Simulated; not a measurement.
Geometry relaxation, with input and output: Ti3Si (part 1 of 2)

System: Ti3Si (P6/mmm, 4 atoms in the cell).
Method: DFT PBE, scalar-relativistic, plane waves, PAW, no spin polarisation.

The structure was made by a generator, so it may or may not be a known phase. Figures and captions count atoms from 1; the log counts them from 0 in places.

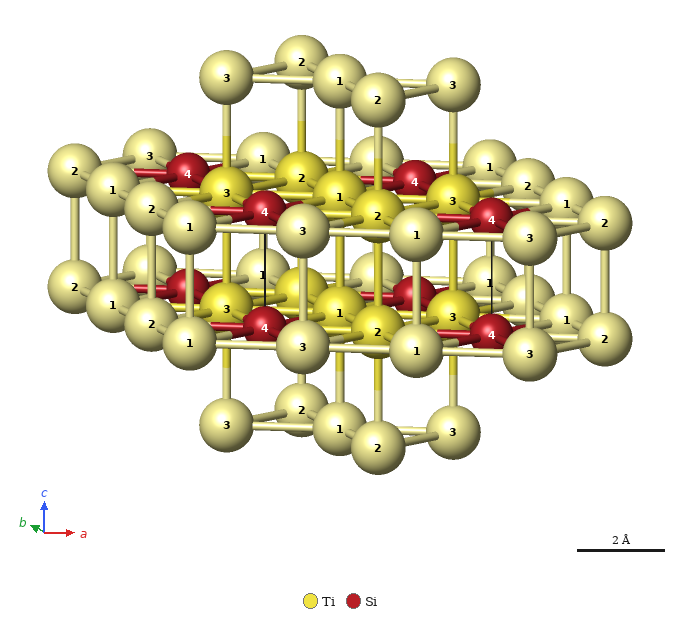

*The starting structure (ball-and-stick view of the cell of the calculation, seen slightly off an axis; neighbours outside the cell are drawn fainter; atoms are numbered from 1 in the order of the input).*

## Results in brief

- outcome: converged
- space group (tolerance 0.01 Å): P6/mmm (191)
- electrons treated: 40
- free energy: −8134.2742 eV
- Fermi energy: 12.278 eV
- gap on the k-point mesh: none (metallic)
- pressure: 0.00 GPa
- final volume: 67.84 Å³
- largest force (length of the vector) at the end: under 0.001 eV/Å
- final cell: a = 5.356 Å, b = 5.356 Å, c = 2.731 Å, α = 90.00°, β = 90.00°, γ = 120.00°
- hardware: 1 thread of Intel Xeon @ 2.70GHz, 189 GiB of memory available, shared host
- wall time: 78 s
- peak memory: 0.55 GiB

## Input
```yaml
crystal:
  lattice:
    - [5.3491595048, 0.0, 0.0]
    - [-2.6745797524, 4.63250802, 0.0]
    - [0.0, 0.0, 2.7280104144]
  atoms:
    - { symbol: Ti, position: [0.5, 0.5, 0.0] }
    - { symbol: Ti, position: [0.5, 0.0, 0.0] }
    - { symbol: Ti, position: [0.0, 0.5, 0.0] }
    - { symbol: Si, position: [0.0, 0.0, 0.0] }
basis:
  ecutwfc: 420
kpoints:
  mp_grid: { grid: [12, 12, 16] }
hamiltonian:
  xc: pbe
scf:
  occupations: { method: gaussian, width: 0.1 }
output:
  forces: true
  stress: true
  eigenvalues: true
  write_density: true
  write_potential: true
  elf: true
  volumetric_format: npy
relax:
  adjacent_minimum: "off"
  f_tol: 0.01
  max_steps: 80
  cell: { stress_tol: 0.05 }
```

Run as:
```bash
dft run input.yaml --threads 1 --pin off --max-ram 2560MiB --backend cpu --events-out ev --progress --plain --runs-dir out
```

## The program's output
```
Engine: dft, x86_64-unknown-linux-gnu
Pseudopotentials: kind: paw
Pseudopotential: Ti, paw, valence charge 12, recommended cutoff 420 eV (normal), Ti.paw
Pseudopotential: Si, paw, valence charge 4, recommended cutoff 420 eV (normal), Si.paw
Functional definition: PBE
  parameter kappa = 0.804
  parameter beta = 0.06672455060314922
  exchange = pbe_x(kappa = kappa, mu = beta*pi^2/3)
  correlation = pbe_c(beta = beta)
Crystal: 4 atoms, lattice volume = 67.600 Å³
Basis set: ecut = 420 eV, 1323 PW (Γ), exchange–correlation on 72×72×40 points (8 copies of the dense FFT grid, shifted against one another)
Bands: 24, of which v1, the nominal top of the filled ones, is band 20 counted from 1 (19 counted from 0)
Symmetry: 24 space group operations
Space group: P6/mmm (ITA 191), of the structure as read, at distance tolerance 4.1e-5 Å
k-points: 171 of 2304
Non-local potential: Ti, projectors of the file, l = 0: 3, l = 1: 2, l = 2: 3, l = 3: 1
Non-local potential: Si, projectors of the file, l = 0: 2, l = 1: 2, l = 2: 2
PAW form: soft (Blöchl's): semilocal exchange-correlation on the pseudo side does not see the compensation charge
PAW one-centre angular grid: Ti, 590 points (default); XC on 64 Gauss nodes
PAW one-centre angular grid: Si, 110 points (default); XC on 64 Gauss nodes
Initial density: superposition of atomic densities (neutral atoms: chi_scale 0, normalization atom), corrected by the library's trained network
Initial wavefunctions: pseudopotential atomic-orbital guess
Functional: x = pbe(κ = 0.804, μ = 0.2195149727645171), c = pbe(β = 0.06672455060314922)
SCF iter   1: F=—  HF=-8134.278632 eV  |F-HF|=—  |Δ(HF+E_count)|=         —  Δρ=6.00e-3  dr2=1.84e-2  ethr=1.77e-3  ⟨swp⟩=4.8  Hψ=17454  notcnv=0
preconditioner: auto → Kerker (q_TF=auto, 2.500 Å⁻¹)  [metal: Δε(μ)=0.006 eV  Ē_g=3.476 eV  σ=0.100 eV  W_gap=0.03  n_scr=14 (ndim 8)  ℏωp=18.1 eV  f_vac=0.000  D(μ)=4.19/eV (n_scr^D=44)]
SCF iter   2: F=—  HF=-8134.275105 eV  |F-HF|=—  |Δ(HF+E_count)|=   3.53e-3  Δρ=3.25e-3  dr2=5.70e-3  ethr=4.60e-5  ⟨swp⟩=1.0  Hψ=5476  notcnv=0
SCF iter   3: F=—  HF=-8134.274003 eV  |F-HF|=—  |Δ(HF+E_count)|=   1.10e-3  Δρ=6.63e-4  dr2=3.21e-4  ethr=1.43e-5  ⟨swp⟩=2.2  Hψ=4841  notcnv=0
SCF iter   4: F=—  HF=-8134.273939 eV  |F-HF|=—  |Δ(HF+E_count)|=   6.45e-5  Δρ=1.90e-4  dr2=2.30e-5  ethr=8.04e-7  ⟨swp⟩=2.0  Hψ=5248  notcnv=0
SCF iter   5: F=—  HF=-8134.273941 eV  |F-HF|=—  |Δ(HF+E_count)|=   2.07e-6  Δρ=4.60e-5  dr2=1.04e-6  ethr=5.75e-8  ⟨swp⟩=3.0  Hψ=7637  notcnv=0
SCF iter   6: F=-8134.273941 eV  HF=-8134.273941 eV  |F-HF|=4.02e-9  |Δ(HF+E_count)|=   1.41e-7  Δρ=7.99e-6  dr2=3.43e-8  ethr=2.50e-10  ⟨swp⟩=9.3  Hψ=26278  notcnv=0
SCF 1 converged in 6 iterations: F = -8134.273941 eV  dr2 = 3.43e-8
  greatest PAW one-centre occupation: 0.999 electrons in one spin orbital (limit 2), on the Ti atom at site 2 (counted from 0), in its partial waves of l = 0
relax step   1: F+E_penalty+E_count = -8134.27394122 eV  Δ(F+E_penalty+E_count) = +0.000e0 eV  max|allowed force component| = 2.524e-29 eV/Å  Δτ_max = 0.0000 Å  P = +0.372 GPa  Ω = 67.600 Å³  (6 SCF iters, dr2 threshold 1.00e-7 eV, accepted)
Crystal: 4 atoms, lattice volume = 67.899 Å³
Initial density: handed on by an earlier stage of this run
Initial wavefunctions: those handed on with the density
iter 1 solved again at ethr=2.53e-7 eV; its pass at ethr=3.10e-3 eV (dr2=1.01e-4 eV) is discarded
SCF iter   1: F=—  HF=-8134.274192 eV  |F-HF|=—  |Δ(HF+E_count)|=         —  Δρ=2.24e-4  dr2=8.85e-5  ethr=2.53e-7  ⟨swp⟩=2.0  Hψ=23822  notcnv=0
preconditioner: auto → Kerker (q_TF=auto, 2.498 Å⁻¹)  [metal: Δε(μ)=0.005 eV  Ē_g=3.477 eV  σ=0.100 eV  W_gap=0.03  n_scr=14 (ndim 8)  ℏωp=18.0 eV  f_vac=0.000  D(μ)=4.45/eV (n_scr^D=44)]
SCF iter   2: F=—  HF=-8134.274182 eV  |F-HF|=—  |Δ(HF+E_count)|=   9.76e-6  Δρ=1.33e-4  dr2=3.48e-5  ethr=2.21e-7  ⟨swp⟩=1.2  Hψ=4139  notcnv=0
SCF iter   3: F=—  HF=-8134.274174 eV  |F-HF|=—  |Δ(HF+E_count)|=   8.24e-6  Δρ=1.93e-5  dr2=6.16e-7  ethr=8.70e-8  ⟨swp⟩=2.0  Hψ=5206  notcnv=0
iter 4 did not close the SCF: its close was put off for the readings that it lacked (scf_convergence_deferred on its scf_iter line)
SCF iter   4: F=-8134.274174 eV  HF=-8134.274174 eV  |F-HF|=1.63e-8  |Δ(HF+E_count)|=   1.15e-7  Δρ=8.29e-6  dr2=4.58e-8  ethr=1.54e-9  ⟨swp⟩=2.0  Hψ=5355  notcnv=0
iter 5 did not close the SCF: its close was put off for the readings that it lacked (scf_convergence_deferred on its scf_iter line)
SCF iter   5: F=-8134.274174 eV  HF=-8134.274174 eV  |F-HF|=4.32e-9  |Δ(HF+E_count)|=   4.79e-9  Δρ=2.80e-6  dr2=5.81e-9  ethr=1.14e-10  ⟨swp⟩=2.9  Hψ=7689  notcnv=0
SCF iter   6: F=-8134.274174 eV  HF=-8134.274174 eV  |F-HF|=1.17e-10  |Δ(HF+E_count)|=   1.14e-9  Δρ=6.97e-7  dr2=3.36e-10  ethr=1.45e-11  ⟨swp⟩=4.6  Hψ=21198  notcnv=0
SCF 2 converged in 6 iterations: F = -8134.274174 eV  dr2 = 3.36e-10
relax step   2: F+E_penalty+E_count = -8134.27417376 eV  Δ(F+E_penalty+E_count) = -2.325e-4 eV  max|allowed force component| = 5.785e-30 eV/Å  Δτ_max = 0.0000 Å  P = -0.081 GPa  Ω = 67.899 Å³  energy of the carried Pulay correction = -3.703e-5 eV  (6 SCF iters, dr2 threshold 4.00e-7 eV, accepted)
Crystal: 4 atoms, lattice volume = 67.842 Å³
iter 1 solved again at ethr=1.02e-8 eV; its pass at ethr=3.10e-3 eV (dr2=4.10e-6 eV) is discarded
SCF iter   1: F=—  HF=-8134.274195 eV  |F-HF|=—  |Δ(HF+E_count)|=         —  Δρ=4.23e-5  dr2=3.65e-6  ethr=1.02e-8  ⟨swp⟩=2.0  Hψ=23687  notcnv=0
preconditioner: auto → Kerker (q_TF=auto, 2.498 Å⁻¹)  [metal: Δε(μ)=0.004 eV  Ē_g=3.477 eV  σ=0.100 eV  W_gap=0.02  n_scr=14 (ndim 8)  ℏωp=18.0 eV  f_vac=0.000  D(μ)=4.45/eV (n_scr^D=44)]
SCF iter   2: F=—  HF=-8134.274196 eV  |F-HF|=—  |Δ(HF+E_count)|=   8.90e-7  Δρ=2.51e-5  dr2=1.40e-6  ethr=9.13e-9  ⟨swp⟩=1.2  Hψ=4148  notcnv=0
SCF iter   3: F=—  HF=-8134.274196 eV  |F-HF|=—  |Δ(HF+E_count)|=   2.87e-7  Δρ=3.85e-6  dr2=2.58e-8  ethr=3.50e-9  ⟨swp⟩=2.0  Hψ=5216  notcnv=0
iter 4 did not close the SCF: its close was put off for the readings that it lacked (scf_convergence_deferred on its scf_iter line)
SCF iter   4: F=-8134.274196 eV  HF=-8134.274196 eV  |F-HF|=1.27e-9  |Δ(HF+E_count)|=   5.23e-9  Δρ=2.06e-6  dr2=2.78e-9  ethr=6.45e-11  ⟨swp⟩=2.0  Hψ=5384  notcnv=0
iter 5 did not close the SCF: its close was put off for the readings that it lacked (scf_convergence_deferred on its scf_iter line)
SCF iter   5: F=-8134.274196 eV  HF=-8134.274196 eV  |F-HF|=4.82e-11  |Δ(HF+E_count)|=  4.74e-10  Δρ=4.45e-7  dr2=1.28e-10  ethr=6.95e-12  ⟨swp⟩=2.8  Hψ=7672  notcnv=0
SCF iter   6: F=-8134.274196 eV  HF=-8134.274196 eV  |F-HF|=3.64e-12  |Δ(HF+E_count)|=  1.00e-11  Δρ=1.18e-7  dr2=9.24e-12  ethr=1.00e-12  ⟨swp⟩=4.2  Hψ=17450  notcnv=0
SCF 3 converged in 6 iterations: F = -8134.274196 eV  dr2 = 9.24e-12
relax step   3: F+E_penalty+E_count = -8134.27419592 eV  Δ(F+E_penalty+E_count) = -2.217e-5 eV  max|allowed force component| = 8.520e-29 eV/Å  Δτ_max = 0.0000 Å  P = -0.000 GPa  Ω = 67.842 Å³  energy of the carried Pulay correction = -3.004e-5 eV  (6 SCF iters, accepted)
Initial wavefunctions: pseudopotential atomic-orbital guess (no wavefunctions were taken with the density)
iter 1 solved again at ethr=2.49e-8 eV; its pass at ethr=3.10e-3 eV (dr2=9.97e-6 eV) is discarded
SCF iter   1: F=—  HF=-8134.274222 eV  |F-HF|=—  |Δ(HF+E_count)|=         —  Δρ=2.74e-5  dr2=1.15e-8  ethr=2.49e-8  ⟨swp⟩=3.4  Hψ=28038  notcnv=0
preconditioner: auto → Kerker (q_TF=auto, 2.498 Å⁻¹)  [metal: Δε(μ)=0.004 eV  Ē_g=3.478 eV  σ=0.100 eV  W_gap=0.02  n_scr=14 (ndim 8)  ℏωp=18.0 eV  f_vac=0.000  D(μ)=4.45/eV (n_scr^D=44)]
SCF iter   2: F=—  HF=-8134.274224 eV  |F-HF|=—  |Δ(HF+E_count)|=   1.90e-6  Δρ=1.39e-5  dr2=2.92e-9  ethr=2.88e-11  ⟨swp⟩=2.0  Hψ=7576  notcnv=0
iter 3 did not close the SCF: its close was put off for the readings that it lacked (scf_convergence_deferred on its scf_iter line)
SCF iter   3: F=-8134.274224 eV  HF=-8134.274224 eV  |F-HF|=5.19e-10  |Δ(HF+E_count)|=   3.12e-7  Δρ=6.24e-7  dr2=2.37e-11  ethr=7.31e-12  ⟨swp⟩=1.0  Hψ=4104  notcnv=0
iter 4 did not close the SCF: its close was put off for the readings that it lacked (scf_convergence_deferred on its scf_iter line)
SCF iter   4: F=-8134.274224 eV  HF=-8134.274224 eV  |F-HF|=0.00e0  |Δ(HF+E_count)|=  5.23e-10  Δρ=1.18e-7  dr2=4.26e-12  ethr=1.00e-12  ⟨swp⟩=1.0  Hψ=4104  notcnv=0
iter 5 did not close the SCF: its close was put off for the readings that it lacked (scf_convergence_deferred on its scf_iter line)
SCF iter   5: F=-8134.274224 eV  HF=-8134.274224 eV  |F-HF|=9.09e-13  |Δ(HF+E_count)|=  4.55e-12  Δρ=2.16e-8  dr2=2.38e-13  ethr=1.00e-12  ⟨swp⟩=1.0  Hψ=4104  notcnv=0
iter 6 did not close the SCF: its close was put off for the readings that it lacked (scf_convergence_deferred on its scf_iter line)
SCF iter   6: F=-8134.274224 eV  HF=-8134.274224 eV  |F-HF|=2.73e-12  |Δ(HF+E_count)|=  1.82e-12  Δρ=4.36e-9  dr2=1.45e-14  ethr=1.00e-12  ⟨swp⟩=1.0  Hψ=4104  notcnv=0
SCF iter   7: F=-8134.274224 eV  HF=-8134.274224 eV  |F-HF|=0.00e0  |Δ(HF+E_count)|=  9.09e-13  Δρ=1.68e-9  dr2=3.25e-15  ethr=1.00e-12  ⟨swp⟩=2.4  Hψ=12164  notcnv=0
SCF 4 converged in 7 iterations: F = -8134.274224 eV  dr2 = 3.25e-15
relax step   4: F+E_penalty+E_count = -8134.27422440 eV  Δ(F+E_penalty+E_count) = -2.848e-5 eV  max|allowed force component| = 2.156e-29 eV/Å  Δτ_max = 0.0000 Å  P = -0.001 GPa  Ω = 67.842 Å³  stress off target by 5.74e-3 GPa  SCF on the basis re-selected at this cell (its energy is not comparable with the rows above)  (7 SCF iters)
```

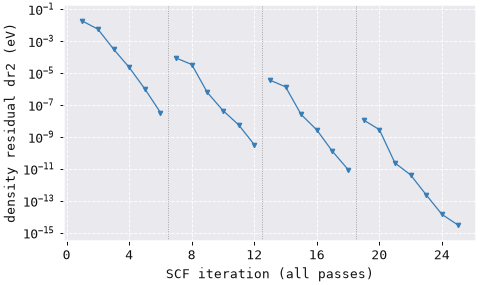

*Convergence of the self-consistent field: density residual dr2 against the SCF iteration. The dotted lines part the SCF passes of the relaxation: geometry steps, rejected trials and re-solves on a re-selected basis.*

The passes take 6, 6, 6 and 7 iterations.

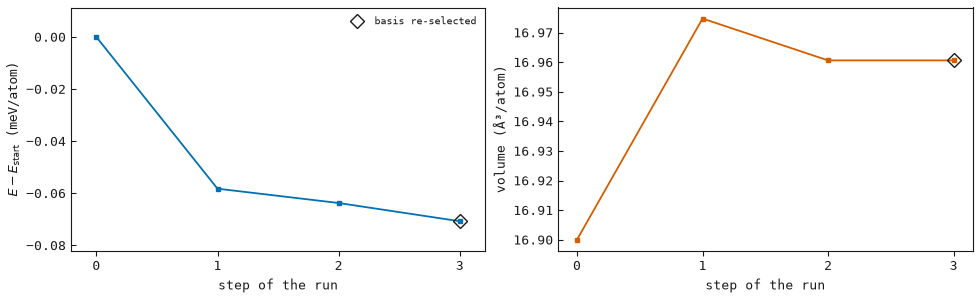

*Progress of the relaxation, step by step (the first geometry is step 0 here and step 1 in the log).*

No atom moves by more than 0.005 Å relative to the cell. The volume changes by +0.4 %, with a = b 5.349 → 5.356 Å (+0.1 %), c 2.728 → 2.731 Å (+0.1 %). The space group stays P6/mmm (No. 191). Over 2 geometry steps the energy falls by 0.1 meV per atom. All forces vanish by symmetry, so only the cell relaxes. Pressure: 0.37 GPa at the start and 0.00 GPa at the end. A last SCF at the same geometry on a re-selected plane-wave basis shifts the energy by next to nothing (0.0 meV per atom). (Atoms are counted from 1 in the order of the input.)
